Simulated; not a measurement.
Geometry relaxation, with input and output: LiF (part 2 of 2)

Continued. System: LiF (8 atoms in the cell). Method: DFT, PBEsol, plane waves, PAW, no spin polarisation; cutoff 420 eV, 8×8×4 k-mesh, Fermi–Dirac smearing of 0.05 eV. The structure was built on a prototype by a generator.

Geometry of the input (Å; fractional positions):
```
2.7733  -0.0231  -0.0146
-2.8133  4.8997  0.0203
-0.0252  0.0057  4.8223
Li 0.0236  0.0028  -0.0100
Li -0.0171  -0.0132  0.4754
F  0.3285  0.3237  0.2596
F  0.7124  0.1568  0.7364
Li 0.0012  0.5074  0.0032
Li -0.0157  0.4786  0.5080
F  0.3051  0.8095  0.2729
F  0.6943  0.6943  0.7580
```

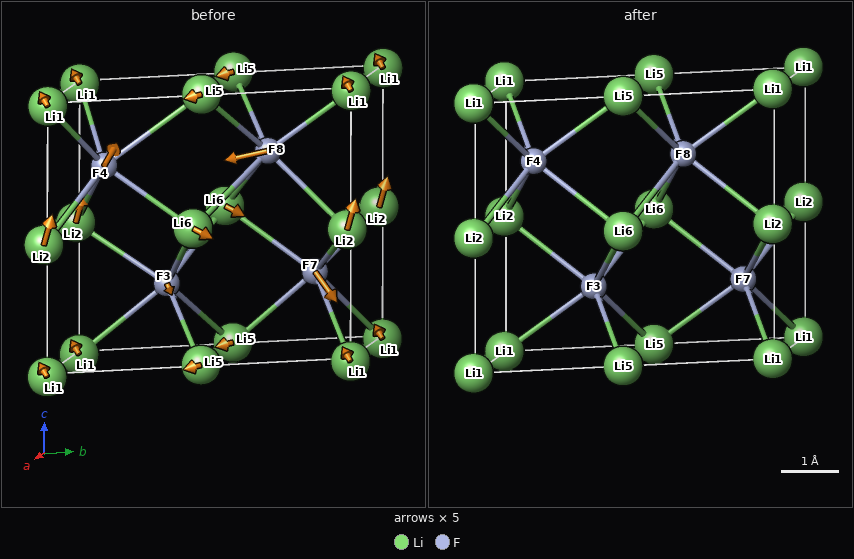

**Figure 1.** Before (left) and after (right) the relaxation, at one scale (ball-and-stick view of the cell of the calculation, seen slightly off an axis). The orange arrows give the displacements (without the part carried along by the change of the cell), magnified 5 times. F8 moves most relative to the cell: 0.16 Å. By element the largest moves are F 0.16 Å, Li 0.13 Å. The drawn cell changes as follows: a 2.773 → 2.787 Å (+0.5 %), b 5.650 → 5.574 Å (−1.3 %), c 4.822 → 4.811 Å (−0.2 %), α 89.6° → 90.0°, β 90.6° → 90.0°, γ 120.3° → 120.0°; the volume changes by −0.8 %. Among the contacts that change: Li1–F7 2.205 → 2.009 Å, F4–Li5 2.153 → 2.009 Å, Li2–F4 2.145 → 2.008 Å, Li1–F8 1.877 → 2.009 Å. Among the angles that change: F3–Li2–F8 168.6° → 180.0°, Li5–F8–Li6 123.0° → 132.8°, F4–Li6–F8 97.5° → 87.8°. The space group (tolerance 0.01 Å) goes from P1 (No. 1) to P6_3/mmc (No. 194). Over 4 geometry steps the energy falls by 28.0 meV per atom. Largest force component: 1 eV/Å at the start, 0.00018 eV/Å at the end. The pressure goes from 0.63 to −0.01 GPa. The energy change given includes the shifts at the re-selections in mid-walk, which come without any move. A last SCF at the same geometry on a re-selected plane-wave basis shifts the energy by +0.0 meV per atom. (Atoms are counted from 1 in the order of the input.)

```
basis re-selected at this cell: Δ(F+E_penalty+E_count) = +2.086e-4 eV, ΔP = -0.004 GPa vs the last step (what re-selecting the basis moved, of the pressure what is left beyond the Pulay correction that the steps carried, after the strain that the cell walked since its last selection, with what the two solves' SCF thresholds leave and, on support functions, any second-order correction that the steps lacked; it is no measure of the basis error at this ecutwfc). This SCF's stress stands 2.32e-2 GPa from its target on what of the cell is left free (relax.cell.stress_tol is 5.00e-2 GPa) and its largest allowed force component is 1.83e-4 eV/Å (relax.f_tol is 1.00e-2 eV/Å): within both
SCF converged after 8 iterations
Free energy (F): -4025.877679 eV
Harris-Foulkes:  -4025.877679 eV  (|F-HF|=4.55e-13)
Internal energy: -4025.877679 eV  (E = F + TS)
E sigma→0 (E₀):  -4025.877679 eV
Fermi energy:    5.623735 eV
--- Per-component energies (eV) ---
  E_band       = -466.535493
  E_kinetic    = 919.745040
  E_local      = -2548.821271  (includes V_loc(G=0)·N_el)
  E_nonlocal   = 163.315155
  E_hartree    = 888.386920
  E_xc         = -361.296263
  E_vxc        = -466.480014  (∫ρ·V_xc dr)
  E_paw        = -853.888505  (= ΣΔE_a)
  E_vpaw       = -311.076885  (= ΣTr[D̂ρ^β])
  E_aug_tail   = 0.008642  (compensation charges beyond the density's cutoff)
  E_ewald      = -2233.497168
  E_core_change = 0.169771  (= ΣΔE_core)
  E_smearing   = -0.000000  (= −TS)
  E_closure    = -0.000000  (closes the sum)
  Σ components = -4025.877679   (vs F -4025.877679, Δ=0.00e0)
--- Forces (eV/Å), atoms counted from 1 ---
  atom   1  Li     0.00004081    -0.00010726    -0.00002102
  atom   2  Li    -0.00000927     0.00003980     0.00007391
  atom   3  F     -0.00002019    -0.00003390     0.00006255
  atom   4  F     -0.00000534     0.00011120    -0.00013410
  atom   5  Li    -0.00006078    -0.00007377     0.00009348
  atom   6  Li     0.00011075     0.00018274    -0.00001134
  atom   7  F     -0.00003380    -0.00005900     0.00005391
  atom   8  F     -0.00002212    -0.00005982    -0.00011742
  max |Σ_I F_I| component: 5.58e-8 eV/Å
--- Stress (GPa, compression-positive) ---
        0.002112       0.009555       0.011018
        0.009555      -0.015296      -0.002427
        0.011018      -0.002427      -0.008108
  P = ⅓ Tr σ = -0.0071 GPa (-0.071 kbar)
--- Band table (eV; the first three rows and the last of 132) ---
  k-point 0: bands = ["-39.3526", "-39.2962", "-39.2549", "-39.2161", "-18.8959", "-18.5511", "-18.4147", "-18.1668", "-1.6213", "-1.6105", "-1.4153", "-0.8388", "0.1337", "0.3936", "0.7818", "0.7955", "0.9211", "0.9219", "1.0921", "1.0927", "10.0058", "11.6866", "12.0556", "15.8953", "16.5520", "17.1428", "17.2150", "18.1958"]
  k-point 1: bands = ["-39.3384", "-39.2845", "-39.2693", "-39.2279", "-18.8476", "-18.6039", "-18.3787", "-18.2033", "-1.7103", "-1.6789", "-1.3205", "-0.3989", "0.2250", "0.3591", "0.3700", "0.6919", "0.9468", "0.9476", "1.0679", "1.0686", "10.4612", "11.6781", "12.4392", "15.0163", "16.7995", "17.2565", "17.3458", "18.1832"]
  k-point 2: bands = ["-39.3039", "-39.3039", "-39.2563", "-39.2562", "-18.7280", "-18.7280", "-18.2913", "-18.2912", "-1.8151", "-1.8151", "-0.5378", "-0.5377", "0.1324", "0.1329", "0.4527", "0.4527", "1.0074", "1.0076", "1.0082", "1.0085", "11.2956", "11.2957", "13.5330", "13.5333", "17.3865", "17.3871", "18.0344", "18.0346"]
  k-point 131: bands = ["-39.2563", "-39.2563", "-39.2562", "-39.2562", "-18.2915", "-18.2914", "-18.2911", "-18.2910", "-1.4673", "-1.4672", "-1.4672", "-1.4672", "-0.3653", "-0.3653", "-0.3647", "-0.3647", "0.5032", "0.5032", "0.5039", "0.5039", "13.9466", "13.9468", "13.9474", "13.9476", "16.8055", "16.8057", "16.8073", "16.8075"]
--- Relaxed structure (5 steps of the walk, 5 accepted, 2 SCFs on fresh bases) ---
  F+E_penalty+E_count = -4025.87767942 eV   max|allowed force component| = 1.827e-4 eV/Å   (the final SCF, on the basis selected at the relaxed cell)
  cell:  # Å, volume = 64.7070 Å³
    - [2.7865280889363047, -0.00024503803495222926, -0.0005293011392970438]
    - [-2.786952318257394, 4.827451527922349, 0.000738813866086728]
    - [-0.0009161157732811842, 0.0002021125334460182, 4.810520498497346]
  atoms:
    - { symbol: Li, position: [0.0040545844108858765, -0.00498176633140356, 0.0004498475186780297] }
    - { symbol: Li, position: [0.004019295243504557, -0.005020519257231364, 0.500446526184122] }
    - { symbol: F, position: [0.33738787587790203, 0.3283392545610767, 0.25044891498494576] }
    - { symbol: F, position: [0.6706902710352186, 0.1616568240065441, 0.7504535179707649] }
    - { symbol: Li, position: [0.00407876281833867, 0.49501889057218595, 0.00044400079814739155] }
    - { symbol: Li, position: [0.003987519894488315, 0.4949743029366246, 0.5004475056125312] }
    - { symbol: F, position: [0.33739051736972403, 0.8283400401137533, 0.2504492312092462] }
    - { symbol: F, position: [0.6706952839499388, 0.6616602179984514, 0.7504527155215654] }
```

## File rho_z.tsv
```
# z_ang	rho[e/angstrom^3]
# format = dft-planar-average/11
# lattice	2.786528089	-0.000245038	-0.000529301
# lattice	-2.786952318	4.827451528	0.000738814
# lattice	-0.000916116	0.000202113	4.810520498
# sites	8
# site	3	0.025181746	-0.024050138	0.002158174
# site	3	0.024733360	-0.024136152	2.407402436
# site	9	0.024845506	1.585009782	1.204853641
# site	9	1.417679916	0.780377813	3.609836469
# site	3	-1.368228864	2.389678790	0.002499443
# site	3	-1.368816913	2.389564625	2.407776567
# site	9	-1.368625482	3.998739338	1.205224568
# site	9	0.024208268	3.194119960	3.610202015
0.000000	5.703322e-1
0.133626	5.064186e-1
0.267251	3.649696e-1
0.400877	2.593940e-1
0.534502	2.644100e-1
0.668128	3.909818e-1
0.801753	6.317603e-1
0.935379	9.478350e-1
1.069005	1.228449e0
1.202630	1.343480e0
1.336256	1.235343e0
1.469881	9.582204e-1
1.603507	6.412069e-1
1.737132	3.970403e-1
1.870758	2.666422e-1
2.004384	2.576543e-1
2.138009	3.604268e-1
2.271635	5.025141e-1
2.405260	5.703288e-1
2.538886	5.064152e-1
2.672511	3.649644e-1
2.806137	2.593849e-1
2.939763	2.643939e-1
3.073388	3.909535e-1
3.207014	6.317174e-1
3.340639	9.477876e-1
3.474265	1.228417e0
3.607890	1.343479e0
3.741516	1.235374e0
3.875142	9.582677e-1
4.008767	6.412502e-1
4.142393	3.970691e-1
4.276018	2.666589e-1
4.409644	2.576644e-1
4.543269	3.604332e-1
4.676895	5.025185e-1
```

## File v_z.tsv
```
# z_ang	v_es[eV]	v_tot[eV]
# format = dft-planar-average/11
# xc	pbesol
# density_cutoff_ev	1680
# datasets	Li=:simpson_from_first_knot:soft	F=:simpson_from_first_knot:soft:shift=-301354
# lattice	2.786528089	-0.000245038	-0.000529301
# lattice	-2.786952318	4.827451528	0.000738814
# lattice	-0.000916116	0.000202113	4.810520498
# sites	8
# site	3	0.025181746	-0.024050138	0.002158174
# site	3	0.024733360	-0.024136152	2.407402436
# site	9	0.024845506	1.585009782	1.204853641
# site	9	1.417679916	0.780377813	3.609836469
# site	3	-1.368228864	2.389678790	0.002499443
# site	3	-1.368816913	2.389564625	2.407776567
# site	9	-1.368625482	3.998739338	1.205224568
# site	9	0.024208268	3.194119960	3.610202015
0.000000	5.668702e-1	-7.363869e0
0.133626	9.357404e-1	-7.063339e0
0.267251	1.848688e0	-6.356267e0
0.400877	3.164291e0	-5.348479e0
0.534502	4.020556e0	-5.016371e0
0.668128	3.440231e0	-6.395479e0
0.801753	2.053469e0	-8.703006e0
0.935379	5.906789e-1	-1.094829e1
1.069005	-3.653445e-1	-1.238718e1
1.202630	-6.736123e-1	-1.287503e1
1.336256	-3.849747e-1	-1.241759e1
1.469881	5.493467e-1	-1.101002e1
1.603507	2.004031e0	-8.781461e0
1.737132	3.402627e0	-6.462133e0
1.870758	4.024226e0	-5.034718e0
2.004384	3.207215e0	-5.318201e0
2.138009	1.885531e0	-6.327774e0
2.271635	9.580802e-1	-7.045675e0
2.405260	5.667801e-1	-7.363871e0
2.538886	9.356485e-1	-7.063341e0
2.672511	1.848614e0	-6.356243e0
2.806137	3.164229e0	-5.348418e0
2.939763	4.020683e0	-5.016096e0
3.073388	3.440507e0	-6.395052e0
3.207014	2.053737e0	-8.702606e0
3.340639	5.908905e-1	-1.094799e1
3.474265	-3.652423e-1	-1.238703e1
3.607890	-6.736150e-1	-1.287504e1
3.741516	-3.850822e-1	-1.241775e1
3.875142	5.491292e-1	-1.101033e1
4.008767	2.003755e0	-8.781868e0
4.142393	3.402338e0	-6.462573e0
4.276018	4.024078e0	-5.035016e0
4.409644	3.207261e0	-5.318282e0
4.543269	1.885595e0	-6.327810e0
4.676895	9.581659e-1	-7.045680e0
```

## Trajectory as extended XYZ (Å, eV, eV/Å), 7 frames, from step=1 to step=7
```
8
Lattice="2.7733 -0.0231 -0.0146 -2.8133 4.8997 0.0203 -0.0252 0.0057 4.8223" Properties=species:S:1:pos:R:3:forces:R:3 step=1 energy=-4025.65369 pressure_GPa=0.63
Li    0.0576    0.0133   -0.0484    0.0564  -0.0046  -0.1387
Li   -0.0222   -0.0616    2.2926    0.0735  -0.0913   0.5077
F    -0.0062    1.5801    1.2535    0.0460  -0.0858  -0.4196
F     1.5159    0.7562    3.5441   -0.3772   0.5904   0.4664
Li   -1.4243    2.4863    0.0259    0.0659   0.0921   0.0725
Li   -1.4028    2.3481    2.4594    0.0450   0.2323  -0.0579
F    -1.4380    3.9608    1.3281    0.0001   0.2699  -0.6301
F    -0.0468    3.3901    3.6594    0.0903  -1.0030   0.1996
8
Lattice="2.8042 -0.0030 -0.0108 -2.8097 4.8280 0.0149 -0.0188 0.0040 4.8238" Properties=species:S:1:pos:R:3:forces:R:3 step=2 energy=-4025.80022 pressure_GPa=0.12
Li    0.0441   -0.0033   -0.0764    0.0620   0.1382   0.1075
Li   -0.0301   -0.0697    2.3391    0.0735   0.0476   0.2066
F     0.0279    1.5484    1.2334   -0.0139   0.1233  -0.2109
F     1.5073    0.8014    3.5763   -0.2702   0.1075   0.2680
Li   -1.4052    2.4542    0.0463    0.0467  -0.1009  -0.1124
Li   -1.3875    2.3332    2.4227    0.0152   0.0750   0.1250
F    -1.4192    3.9616    1.2973    0.0108  -0.0086  -0.3858
F    -0.0115    3.2710    3.6725    0.0760  -0.3821   0.0020
8
Lattice="2.7852 -0.0032 -0.0043 -2.7907 4.8437 0.0074 -0.0075 0.0031 4.8153" Properties=species:S:1:pos:R:3:forces:R:3 step=3 energy=-4025.87788 pressure_GPa=-0.19
Li    0.0314   -0.0153   -0.0019   -0.0068  -0.0090   0.0020
Li    0.0159   -0.0318    2.4045    0.0074   0.0083   0.0137
F     0.0215    1.5909    1.2080    0.0003  -0.0011  -0.0075
F     1.4131    0.7818    3.6103   -0.0060   0.0069   0.0089
Li   -1.3690    2.4067    0.0092    0.0008  -0.0073  -0.0043
Li   -1.3765    2.3898    2.4169    0.0025   0.0106  -0.0016
F    -1.3742    4.0127    1.2128    0.0002  -0.0014  -0.0150
F     0.0153    3.2053    3.6167    0.0015  -0.0069   0.0037
8
Lattice="2.7850 -0.0022 -0.0029 -2.7889 4.8333 0.0039 -0.0049 0.0010 4.8122" Properties=species:S:1:pos:R:3:forces:R:3 step=4 energy=-4025.87920 pressure_GPa=0.01
Li    0.0255   -0.0233    0.0021   -0.0002  -0.0007   0.0006
Li    0.0225   -0.0245    2.4083    0.0001   0.0006  -0.0007
F     0.0228    1.5866    1.2056    0.0001  -0.0001  -0.0002
F     1.4133    0.7804    3.6100   -0.0003   0.0004   0.0003
Li   -1.3688    2.3935    0.0040   -0.0005  -0.0012   0.0006
Li   -1.3722    2.3920    2.4102    0.0007   0.0012  -0.0005
F    -1.3717    4.0032    1.2075    0.0002   0.0001   0.0001
F     0.0188    3.1971    3.6120    0.0000  -0.0002  -0.0002
8
Lattice="2.7850 -0.0022 -0.0029 -2.7889 4.8333 0.0039 -0.0049 0.0010 4.8122" Properties=species:S:1:pos:R:3:forces:R:3 step=5 energy=-4025.87762 pressure_GPa=-0.05
Li    0.0255   -0.0233    0.0021   -0.0002  -0.0007   0.0006
Li    0.0225   -0.0245    2.4083    0.0001   0.0006  -0.0007
F     0.0228    1.5866    1.2056    0.0001  -0.0001  -0.0002
F     1.4133    0.7804    3.6100   -0.0003   0.0004   0.0003
Li   -1.3688    2.3935    0.0040   -0.0005  -0.0012   0.0006
Li   -1.3722    2.3920    2.4102    0.0007   0.0012  -0.0005
F    -1.3717    4.0032    1.2075    0.0002   0.0001   0.0001
F     0.0188    3.1971    3.6120    0.0000  -0.0002  -0.0001
8
Lattice="2.7865 -0.0002 -0.0005 -2.7870 4.8275 0.0007 -0.0009 0.0002 4.8105" Properties=species:S:1:pos:R:3:forces:R:3 step=6 energy=-4025.87789 pressure_GPa=-0.00
Li    0.0252   -0.0240    0.0022    0.0000  -0.0001   0.0000
Li    0.0247   -0.0241    2.4074    0.0000   0.0000   0.0001
F     0.0248    1.5850    1.2049    0.0000   0.0000   0.0001
F     1.4177    0.7804    3.6098    0.0000   0.0001  -0.0001
Li   -1.3682    2.3897    0.0025   -0.0001  -0.0001   0.0001
Li   -1.3688    2.3896    2.4078    0.0001   0.0002   0.0000
F    -1.3686    3.9987    1.2052    0.0000  -0.0001   0.0001
F     0.0242    3.1941    3.6102    0.0000  -0.0001  -0.0001
8
Lattice="2.7865 -0.0002 -0.0005 -2.7870 4.8275 0.0007 -0.0009 0.0002 4.8105" Properties=species:S:1:pos:R:3:forces:R:3 step=7 energy=-4025.87768 pressure_GPa=-0.01
Li    0.0252   -0.0240    0.0022    0.0000  -0.0001   0.0000
Li    0.0247   -0.0241    2.4074    0.0000   0.0000   0.0001
F     0.0248    1.5850    1.2049    0.0000   0.0000   0.0001
F     1.4177    0.7804    3.6098    0.0000   0.0001  -0.0001
Li   -1.3682    2.3897    0.0025   -0.0001  -0.0001   0.0001
Li   -1.3688    2.3896    2.4078    0.0001   0.0002   0.0000
F    -1.3686    3.9987    1.2052    0.0000  -0.0001   0.0001
F     0.0242    3.1941    3.6102    0.0000  -0.0001  -0.0001
```

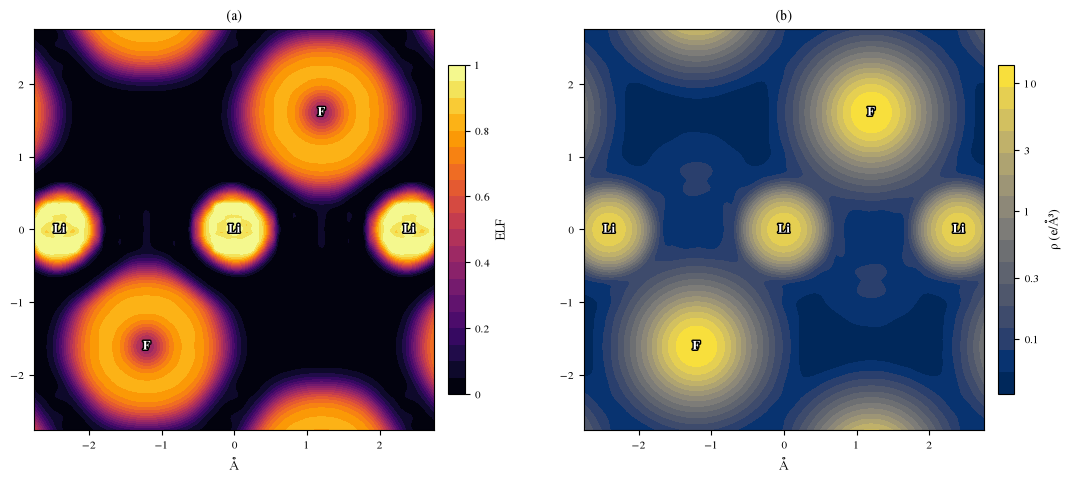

**Figure 2.** (a) ELF; (b) valence electron density on the (11̄0) plane of the calculation cell. Atoms in the plane: Li and F. Li–F (2.01 Å): ρ at the midpoint is about 0.27 e/Å³; the ELF is about 0.40 at the midpoint. Away from the nuclei the density in this plane falls to 0.04 e/Å³ at its lowest. The strong features right at Li lie inside the PAW spheres (semicore, d or f shells) and say nothing about bonding. The plotted fields are those of the smooth pseudo-waves, so they aren't physical inside the PAW spheres.

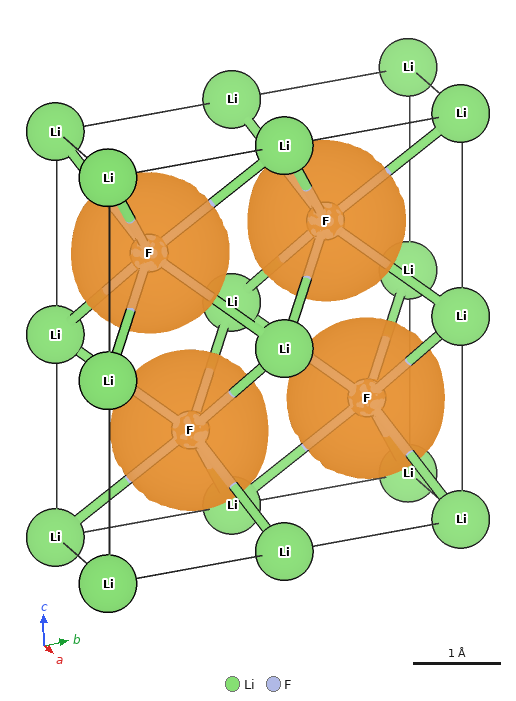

**Figure 3.** Isosurface of the ELF at 0.6 (orange), seen slightly off an axis. Core shells and regions of very low density are left out. Sticks mark near contacts. The outline is the calculation cell. Along the contacts the grid gives the following. Li–F (2.01 Å): the ELF is about 0.40 at the midpoint.

## Key numbers

```csv
quantity,value
outcome,converged
space group (tolerance 0.01 Å),P1 (1) → P6₃/mmc (194)
electrons treated,40
free energy,−4025.8777 eV
Fermi energy,5.624 eV
gap on the k-point mesh,8.91 eV
pressure,−0.01 GPa
final volume,64.71 Å³
largest force (length of the vector) at the end,under 0.001 eV/Å
final cell,"a = 2.787 Å, b = 5.574 Å, c = 4.811 Å, α = 89.98°, β = 90.02°, γ = 120.00°"
wall time,68 s (CPU time 2.2 min)
peak memory,0.46 GiB
```

Hardware used: 2 threads of Arm Neoverse V2. The host was shared, and the program was a development build.
